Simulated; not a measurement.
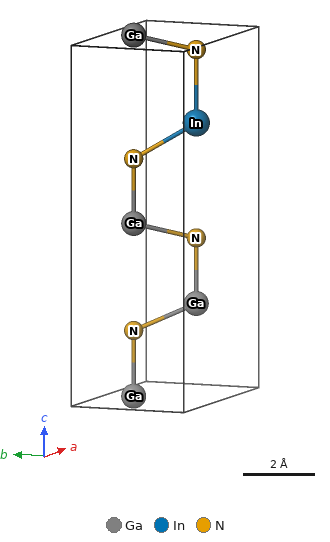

Figure 1. The structure (ball-and-stick view of the cell of the calculation, seen at an oblique angle). An atom can appear more than once, as a periodic image.

**InGa3N4: band-structure calculation (part 1 of 2)**

System: InGa3N4 (P3m1, 8 atoms in the cell).
Method: DFT, PBE with spin-orbit coupling, plane waves, PAW.

The structure was built on a prototype by a generator; it need not be a known phase. The geometry comes from this level: r2SCAN. Figures and captions count atoms from 1; the log counts them from 0 in places.

What the program printed:
```
scf.n_extra_bands = 12 over 72 filled bands (N_el = 72.0): the run solves 84 bands
Engine: dft, aarch64-unknown-linux-gnu
Pseudopotentials: kind: paw_fr
Pseudopotential: Ga, paw_fr, valence charge 13, recommended cutoff 420 eV (normal), Ga.paw#standard-fr
Pseudopotential: In, paw_fr, valence charge 13, recommended cutoff 420 eV (normal), In.paw#standard-fr
Pseudopotential: N, paw_fr, valence charge 5, recommended cutoff 420 eV (normal), N.paw#standard-fr
Functional definition: PBE
  parameter kappa = 0.804
  parameter beta = 0.06672455060314922
  exchange = pbe_x(kappa = kappa, mu = beta*pi^2/3)
  correlation = pbe_c(beta = beta)
non-collinear run that drives no moment, with spin-orbit: no starting moment large enough to seed its density (crystal.atoms[].spin), no starting occupations that ask for one, no magnetisation constraint and no magnetic field, so the semilocal B_xc is pinned to zero
Crystal: 8 atoms, lattice volume = 99.069 Å³
Basis set: ecut = 420 eV, 1955 PW (Γ), exchange–correlation on 48×48×144 points (8 copies of the dense FFT grid, shifted against one another)
Bands: 84, of which v1, the nominal top of the filled ones, is band 72 counted from 1 (71 counted from 0)
Symmetry: 6 space group operations + 6 with time reversal
Magnetic group: BNS 156.50 (UNI 1280), of the structure as read, at distance tolerance 4.6e-5 Å
k-points: 69 of 576 (time reversal used)
Projection manifold: j_resolved (fully-relativistic pseudo-atomic orbitals)
Non-local potential: Ga, projectors of the file, l = 0: 2, l = 1: 4, l = 2: 6, l = 3: 2
Non-local potential: In, projectors of the file, l = 0: 2, l = 1: 4, l = 2: 4, l = 3: 4
Non-local potential: N, projectors of the file, l = 0: 2, l = 1: 4, l = 2: 2
PAW form: soft (Blöchl's): semilocal exchange-correlation on the pseudo side does not see the compensation charge
PAW one-centre angular grid: Ga, 590 points (default); XC on 64 Gauss nodes
PAW one-centre angular grid: In, 590 points (default); XC on 64 Gauss nodes
PAW one-centre angular grid: N, 110 points (default); XC on 64 Gauss nodes
Initial density: superposition of atomic densities (chi_scale 0.1, normalization cell, long waves kept (reshape's long-wave potential 0.45 eV rms))
Initial wavefunctions: pseudopotential atomic-orbital guess
Functional: x = pbe(κ = 0.804, μ = 0.2195149727645171), c = pbe(β = 0.06672455060314922)
SCF iter   1: F=—  HF=-18489.620167 eV  |F-HF|=—  |Δ(HF+E_count)|=         —  Δρ=9.66e-2  dr2=9.84e0  dr2_m=0.00e0 (ungated)  ethr=3.10e-3  |M|=0.00e0 ∫|m|=0.00e0 μB  |m|>n=0.0e0 m-floor=0.0e0 τ_xc=0.0e0  β_m=0.30  ⟨swp⟩=5.3  Hψ=23742  notcnv=0  defer=28
preconditioner: auto → Resta (q_TF=auto, 2.587 Å⁻¹)  ε∞=5.1  [insulator: Δε(μ)=1.551 eV  Ē_g=15.673 eV  σ=0.020 eV  W_gap=1.00  n_scr=38 (ndim 8)  ℏωp=31.7 eV  f_vac=0.000  D(μ)=0.00/eV (n_scr^D=0)  ε∞_Penn≈5.1]
spin=Noncollinear: Resta preconditioning applied to the charge; magnetization (m_x, m_y, m_z) channels mix plain (no charge-response kernel on spin).
SCF iter   2: F=—  HF=-18487.707212 eV  |F-HF|=—  |Δ(HF+E_count)|=    1.91e0  Δρ=5.46e-2  dr2=2.89e0  dr2_m=0.00e0 (ungated)  ethr=3.10e-3  |M|=0.00e0 ∫|m|=0.00e0 μB  |m|>n=0.0e0 m-floor=0.0e0 τ_xc=0.0e0  β_m=0.46  ⟨swp⟩=2.2  Hψ=8634  notcnv=0  defer=402
SCF iter   3: F=—  HF=-18487.051003 eV  |F-HF|=—  |Δ(HF+E_count)|=   6.56e-1  Δρ=2.04e-2  dr2=2.89e-1  dr2_m=0.00e0 (ungated)  ethr=3.10e-3  |M|=0.00e0 ∫|m|=0.00e0 μB  |m|>n=0.0e0 m-floor=0.0e0 τ_xc=0.0e0  β_m=0.69  ⟨swp⟩=2.5  Hψ=7578  notcnv=0  defer=402
SCF iter   4: F=—  HF=-18487.021210 eV  |F-HF|=—  |Δ(HF+E_count)|=   2.98e-2  Δρ=3.36e-3  dr2=1.27e-2  dr2_m=0.00e0 (ungated)  ethr=4.01e-4  |M|=0.00e0 ∫|m|=0.00e0 μB  |m|>n=0.0e0 m-floor=0.0e0 τ_xc=0.0e0  β_m=0.71  ⟨swp⟩=3.5  Hψ=10782  notcnv=0  defer=358
SCF iter   5: F=—  HF=-18487.023624 eV  |F-HF|=—  |Δ(HF+E_count)|=   2.41e-3  Δρ=2.27e-3  dr2=3.31e-3  dr2_m=0.00e0 (ungated)  ethr=1.77e-5  |M|=0.00e0 ∫|m|=0.00e0 μB  |m|>n=0.0e0 m-floor=0.0e0 τ_xc=0.0e0  β_m=0.72  ⟨swp⟩=2.0  Hψ=10725  notcnv=0  defer=358
SCF iter   6: F=—  HF=-18487.024929 eV  |F-HF|=—  |Δ(HF+E_count)|=   1.31e-3  Δρ=6.11e-4  dr2=2.69e-4  dr2_m=0.00e0 (ungated)  ethr=4.60e-6  |M|=0.00e0 ∫|m|=0.00e0 μB  |m|>n=0.0e0 m-floor=0.0e0 τ_xc=0.0e0  β_m=0.78  ⟨swp⟩=2.0  Hψ=10798  notcnv=0  defer=358
SCF iter   7: F=—  HF=-18487.025214 eV  |F-HF|=—  |Δ(HF+E_count)|=   2.85e-4  Δρ=2.04e-4  dr2=4.30e-5  dr2_m=0.00e0 (ungated)  ethr=3.74e-7  |M|=0.00e0 ∫|m|=0.00e0 μB  |m|>n=0.0e0 m-floor=0.0e0 τ_xc=0.0e0  β_m=0.80  ⟨swp⟩=2.1  Hψ=10173  notcnv=0  defer=358
SCF iter   8: F=—  HF=-18487.025221 eV  |F-HF|=—  |Δ(HF+E_count)|=   6.98e-6  Δρ=9.73e-5  dr2=9.45e-6  dr2_m=0.00e0 (ungated)  ethr=5.97e-8  |M|=0.00e0 ∫|m|=0.00e0 μB  |m|>n=0.0e0 m-floor=0.0e0 τ_xc=0.0e0  β_m=0.81  ⟨swp⟩=2.0  Hψ=9379  notcnv=0  defer=358
SCF iter   9: F=—  HF=-18487.025227 eV  |F-HF|=—  |Δ(HF+E_count)|=   5.68e-6  Δρ=2.74e-5  dr2=7.49e-7  dr2_m=0.00e0 (ungated)  ethr=1.31e-8  |M|=0.00e0 ∫|m|=0.00e0 μB  |m|>n=0.0e0 m-floor=0.0e0 τ_xc=0.0e0  β_m=0.86  ⟨swp⟩=2.0  Hψ=7682  notcnv=0  defer=358
SCF iter  10: F=—  HF=-18487.025228 eV  |F-HF|=—  |Δ(HF+E_count)|=   8.40e-7  Δρ=9.79e-6  dr2=1.02e-7  dr2_m=0.00e0 (ungated)  ethr=1.39e-10  |M|=0.00e0 ∫|m|=0.00e0 μB  |m|>n=0.0e0 m-floor=0.0e0 τ_xc=0.0e0  β_m=0.81  ⟨swp⟩=16.7  Hψ=45926  notcnv=0
SCF iter  11: F=-18487.025228 eV  HF=-18487.025228 eV  |F-HF|=2.60e-9  |Δ(HF+E_count)|=   2.51e-8  Δρ=3.83e-6  dr2=1.40e-8  dr2_m=0.00e0 (ungated)  ethr=1.39e-10  |M|=0.00e0 ∫|m|=0.00e0 μB  |m|>n=0.0e0 m-floor=0.0e0 τ_xc=0.0e0  ⟨swp⟩=7.2  Hψ=33771  notcnv=0
SCF 1 converged in 11 iterations: F = -18487.025228 eV  dr2 = 1.40e-8
  greatest PAW one-centre occupation: 0.995 electrons in one spin orbital (limit 2), on the Ga atom at site 0 (counted from 0), in its partial waves of l = 2
```

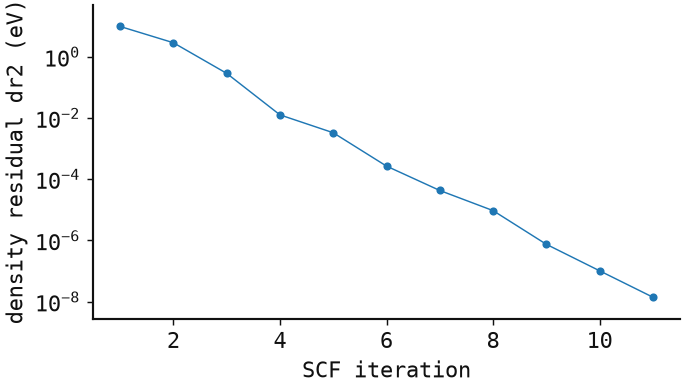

Figure 2. Convergence of the self-consistent field: density residual dr2 against the SCF iteration. The residual falls at every step.

```
NSCF: frozen V_eff on 6 k-points
SCF converged after 11 iterations
Magnetization: |M| = 0.0000 μB,  M = (+0.0000, +0.0000, +0.0000) μB
Absolute magnetization: 0.0000 μB (∫|m|)
  site 0: m = (+0.0000, +0.0000, +0.0000) μB, |m| = 0.0000 μB  (R = 0.80 Å)
  site 1: m = (+0.0000, +0.0000, +0.0000) μB, |m| = 0.0000 μB  (R = 0.79 Å)
  site 2: m = (+0.0000, +0.0000, +0.0000) μB, |m| = 0.0000 μB  (R = 0.80 Å)
  site 3: m = (+0.0000, +0.0000, +0.0000) μB, |m| = 0.0000 μB  (R = 0.86 Å)
  site 4: m = (+0.0000, +0.0000, +0.0000) μB, |m| = 0.0000 μB  (R = 0.80 Å)
  site 5: m = (+0.0000, +0.0000, +0.0000) μB, |m| = 0.0000 μB  (R = 0.79 Å)
  site 6: m = (+0.0000, +0.0000, +0.0000) μB, |m| = 0.0000 μB  (R = 0.80 Å)
  site 7: m = (+0.0000, +0.0000, +0.0000) μB, |m| = 0.0000 μB  (R = 0.82 Å)
Free energy (F): -18487.025228 eV
Harris-Foulkes:  -18487.025228 eV  (|F-HF|=2.60e-9)
Internal energy: -18487.025228 eV  (E = F + TS)
E sigma→0 (E₀):  -18487.025228 eV
Fermi energy:    10.392390 eV
--- Per-component energies (eV) ---
  E_band       = -14.286743
  E_kinetic    = 1115.612083
  E_local      = -7233.292636  (includes V_loc(G=0)·N_el)
  E_nonlocal   = 1839.163077
  E_hartree    = 3241.208190
  E_xc         = -660.773775
  E_vxc        = -576.964930  (∫ρ·V_xc dr)
  E_paw        = -10649.963826  (= ΣΔE_a)
  E_vpaw       = -1641.223532  (= ΣTr[D̂ρ^β])
  E_aug_tail   = 0.000237  (compensation charges beyond the density's cutoff)
  E_ewald      = -6138.978577
  E_smearing   = -0.000000  (= −TS)
  E_closure    = 0.000000  (closes the sum)
  Σ components = -18487.025228   (vs F -18487.025228, Δ=0.00e0)
--- Forces (eV/Å), atoms counted from 1 ---
  atom   1  Ga     0.00000000    -0.00000000    -0.06676953
  atom   2  Ga     0.00000000    -0.00000000    -0.03999580
  atom   3  Ga     0.00000000     0.00000000    -0.03729923
  atom   4  In    -0.00000000     0.00000000     0.12721718
  atom   5  N      0.00000000    -0.00000000     0.03883911
  atom   6  N      0.00000000     0.00000000    -0.00515745
  atom   7  N      0.00000000     0.00000000     0.03532211
  atom   8  N      0.00000000     0.00000000    -0.05217465
  max |Σ_I F_I| component: 1.83e-5 eV/Å
--- Stress (GPa, compression-positive) ---
        5.334435       0.000000      -0.000000
        0.000000       5.334435      -0.000000
        0.000000      -0.000000       5.575294
  P = ⅓ Tr σ = 5.4147 GPa (54.147 kbar)
--- Band table (eV; the first three rows and the last of 69) ---
  k-point 0: bands = ["-5.9524", "-5.9524", "-5.5428", "-5.5428", "-5.4139", "-5.4139", "-5.2370", "-5.2370", "-4.1553", "-4.1553", "-4.0536", "-4.0536", "-4.0394", "-4.0394", "-3.9906", "-3.9906", "-3.8874", "-3.8874", "-3.8456", "-3.8456", "-3.7912", "-3.7912", "-3.6952", "-3.6952", "-3.6050", "-3.6050", "-3.5874", "-3.5874", "-3.5717", "-3.5717", "-3.4828", "-3.4828", "-3.4433", "-3.4433", "-3.4319", "-3.4319", "-3.2984", "-3.2984", "-3.2964", "-3.2964", "-3.2077", "-3.2077", "-3.0006", "-3.0006", "-2.8623", "-2.8623", "-1.9957", "-1.9957", "2.9257", "2.9257", "5.7851", "5.7851", "5.9970", "5.9970", "8.5348", "8.5348", "8.5618", "8.5618", "8.9910", "8.9910", "9.0110", "9.0110", "9.2829", "9.2829", "9.2994", "9.2994", "9.5765", "9.5765", "10.0006", "10.0006", "10.0107", "10.0107", "10.7433", "10.7433", "13.1694", "13.1694", "13.4182", "13.4182", "13.5768", "13.5768", "16.8263", "16.8263", "18.3037", "18.3037"]
  k-point 1: bands = ["-5.9317", "-5.9317", "-5.5912", "-5.5912", "-5.3962", "-5.3962", "-5.2329", "-5.2329", "-4.1553", "-4.1553", "-4.0475", "-4.0475", "-4.0395", "-4.0393", "-3.9906", "-3.9903", "-3.8922", "-3.8922", "-3.8876", "-3.8875", "-3.7749", "-3.7749", "-3.6887", "-3.6887", "-3.6396", "-3.6396", "-3.5715", "-3.5713", "-3.5623", "-3.5623", "-3.5080", "-3.5080", "-3.4439", "-3.4436", "-3.4105", "-3.4105", "-3.3335", "-3.3335", "-3.2983", "-3.2982", "-3.1372", "-3.1372", "-2.8825", "-2.8825", "-2.8624", "-2.8624", "-2.1434", "-2.1434", "3.1912", "3.1912", "4.8286", "4.8286", "6.9810", "6.9810", "8.5507", "8.5507", "8.5767", "8.5776", "8.9359", "8.9359", "8.9572", "8.9597", "9.0077", "9.0077", "9.3314", "9.3314", "9.3440", "9.3461", "9.9906", "9.9906", "10.0015", "10.0020", "11.2355", "11.2355", "12.8414", "12.8414", "13.3870", "13.3870", "13.7195", "13.7195", "16.8958", "16.8958", "18.4632", "18.4632"]
```

Cost: the run behind this (8 atoms in its input) took 82 s of wall time on 4 threads of Arm Neoverse V2, with a peak memory of 1.6 GiB. The command was `dft run input.yaml --threads 4 --pin off --max-ram 6451MiB --backend cpu --events-out ev --progress --plain --runs-dir out`. The host was shared with other jobs. The program was a development build.
